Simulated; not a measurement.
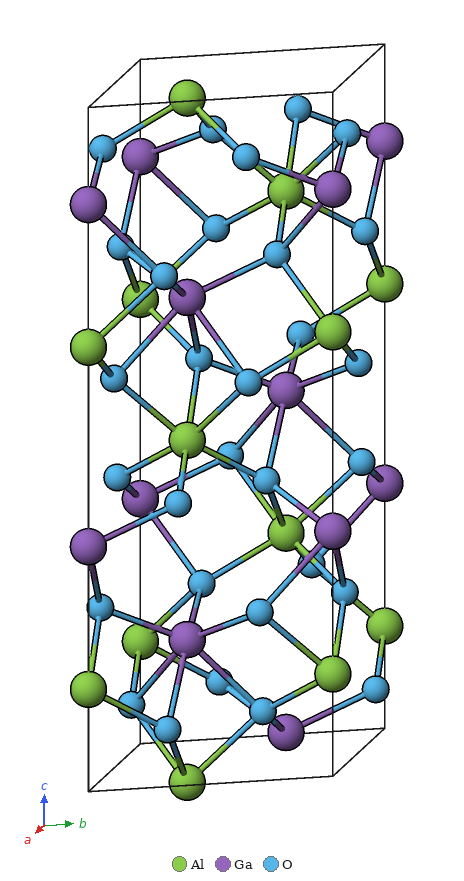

This ball-and-stick model is shown slightly off an axis. The conventional unit cell is drawn as a box.

AlGaO$_{3}$, space group R3c (No. 161), a = 4.873 Å, b = 4.873 Å, c = 13.186 Å, α = 90.00°, β = 90.00°, γ = 120.00°. The initial geometry was a structure type filled with these elements by a generator (whether the compound takes this form wasn't checked). Earlier steps of the study may have refined or changed the cell and positions. It went into a calculation with the program.

This one geometry was computed with an electronic-structure code (DFT, plane waves, PAW) at five levels of theory: HSE06, r2SCAN, PBE with spin-orbit coupling, PBE and PBE0. It was relaxed beforehand with r2SCAN.

Which level gives the highest pressure at this volume, and what does that say about its equilibrium volume?

Answer. Highest: PBE with spin-orbit coupling (8.5 GPa) and PBE (8.5 GPa), which points to the largest equilibrium volume. Lowest, with the smallest volume: HSE06 (-0.7 GPa) and PBE0 (-0.7 GPa). Levels within 0.5 GPa of each other can't be told apart.

How does the band gap change with the level of theory?

Answer. PBE with spin-orbit coupling: a gap of 4.07 eV, indirect; PBE: a gap of 4.07 eV, indirect; r2SCAN: a gap of 4.81 eV, indirect; HSE06: a gap of 5.88 eV, indirect; PBE0: a gap of 6.61 eV, indirect.

Collect the results in a table.

Answer.
| level | cutoff (eV) | k-mesh of the run's cell | gap (eV) | pressure (GPa) |
| --- | --- | --- | --- | --- |
| HSE06 | 420 | 4×4×4 | 5.88 | -0.7 |
| r2SCAN | 500 | 6×6×6 | 4.81 | 0.0 |
| PBE with spin-orbit coupling | 420 | 6×6×6 | 4.07 | 8.5 |
| PBE | 420 | 6×6×6 | 4.07 | 8.5 |
| PBE0 | 420 | 4×4×4 | 6.61 | -0.7 |

Gaps are taken on the k-mesh, the band path or extra points of each run.

Run times: 5 timed runs behind this (inputs of 10 atoms) took 6.1 to 42 s of wall time each (median 15 s), on 2 threads of AMD EPYC 7R13 (Zen 3), plus one NVIDIA H100 GPU for 3 of the runs. Of these: PBE band structure, 11 s on 2 threads; r2SCAN single point, 15 s on 2 threads; PBE0 single point, 41 s on one NVIDIA H100 GPU, with 2 threads; HSE06 single point, 42 s on one NVIDIA H100 GPU, with 2 threads. The times give a sense of scale, and aren't a controlled comparison. The hosts were shared, and the program was a development build.
